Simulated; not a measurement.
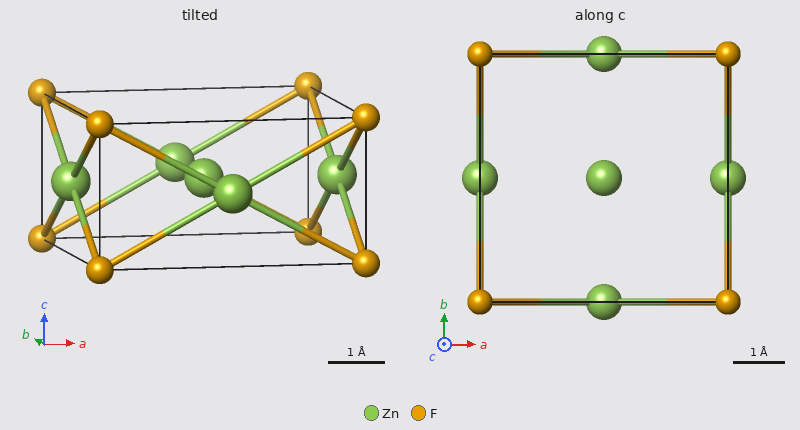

The crystal in a ball-and-stick representation, seen slightly off an axis and along the c axis. The wireframe shows the conventional unit cell. Cell: a = 4.89 Å, b = 4.89 Å, c = 2.64 Å, α = 90.00°, β = 90.00°, γ = 90.00°.

The structure comes from a random cell made by a generator, so it need not be a real form of the compound. Earlier steps of the study may have refined or changed the cell and positions. It went into a calculation with the program.

Question: What structure is drawn here?

Answer: Composition: Zn₃F. Its lattice is primitive tetragonal, its space group P4/mmm (No. 123). The cell comprises 1 formula unit: 3 Zn, 1 F.

All computed values are from the program, DFT PBE, scalar-relativistic, plane waves, PAW. Settings: a 420 eV plane-wave basis, k-grid 10×10×18, Gaussian smearing of 0.1 eV, no spin polarisation.

Question: Classify it as metallic or gapped, with the value.

Answer: No gap: in this calculation bands cross the Fermi level.

Question: What are the atomic charges by Bader's partition?

Answer: Zn -0.06 to +0.41 e; F -0.77 e.

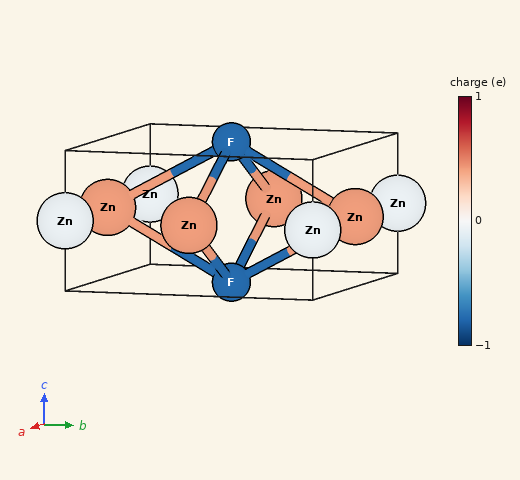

The atoms coloured by those charges. The run's cell of 4 atoms is drawn, so axes and origin can differ from the first picture.

Question: Can this geometry be taken as optimised?

Answer: Yes. All forces vanish to within 0.01 eV/Å. The pressure is 0.0 GPa, close to zero.

The PBE single point behind this (4 atoms in its input) took 98 s of wall time on one thread of Arm Neoverse V1, with a peak memory of 0.66 GiB. Command: `dft run input.yaml --threads 1 --pin off --max-ram 2560MiB --backend cpu --events-out ev --progress --plain --runs-dir out`. The host was shared with other jobs. The program was a development build.
